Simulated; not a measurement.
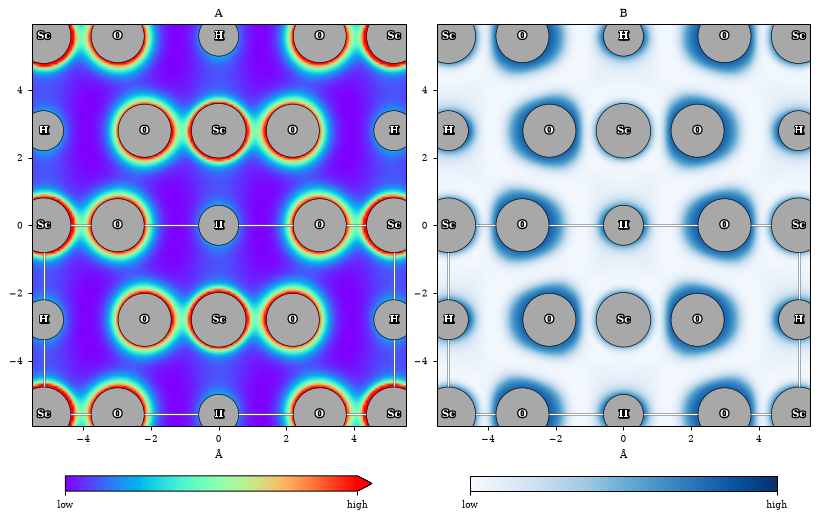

ScHO₂: 2 fields on the (110) plane of the conventional cell, with unlabelled colour scales. Grey discs cover the atomic cores.

Space group I4₁/amd; a structure from a database of computed crystals, not necessarily the ambient phase; started from the MgZrN2-141 prototype, which need not be the ambient phase.

All numbers below come from an electronic-structure code, DFT, r2SCAN+rVV10, plane waves, PAW.

```
Sc H O
1.0
     3.94980    0.00000    0.00000
     0.00000    3.94980    0.00000
     0.00000    0.00000   10.34588
Sc H O
4 4 8
Direct
  0.00000 0.00000 0.50000
  0.50000 0.50000 0.00000
  0.50000 0.00000 0.25000
  0.00000 0.50000 0.75000
  0.00000 0.50000 0.25000
  0.50000 0.00000 0.75000
  0.00000 0.00000 0.00000
  0.50000 0.50000 0.50000
  0.50000 0.00000 0.46156
  0.00000 0.50000 0.96156
  0.00000 0.00000 0.28844
  0.50000 0.50000 0.78844
  0.50000 0.00000 0.03844
  0.00000 0.50000 0.53844
  0.00000 0.00000 0.71156
  0.50000 0.50000 0.21156
```

> Match the panels to the quantities (electron localisation function and valence pseudo-density).

Panel A: valence pseudo-density. Panel B: electron localisation function. From the grid: Sc–O (2.19 Å): the density is about 0.39 e/Å³ at the midpoint; the ELF peaks at about 0.85 in the valence shell of O, 0.7 Å from its nucleus, and is about 0.10 at the midpoint (no shared electron pair shows on this line).

Time and hardware: the r2SCAN+rVV10 single point behind this (8 atoms in its input) took 24 s of wall time on 4 threads of Arm Neoverse N1, with a peak memory of 1.1 GiB. Launch command: `dft run input.yaml --threads 4 --pin off --max-ram 4608MiB --backend cpu --events-out ev --progress --plain --runs-dir out`. The host was shared, and the program was a development build.
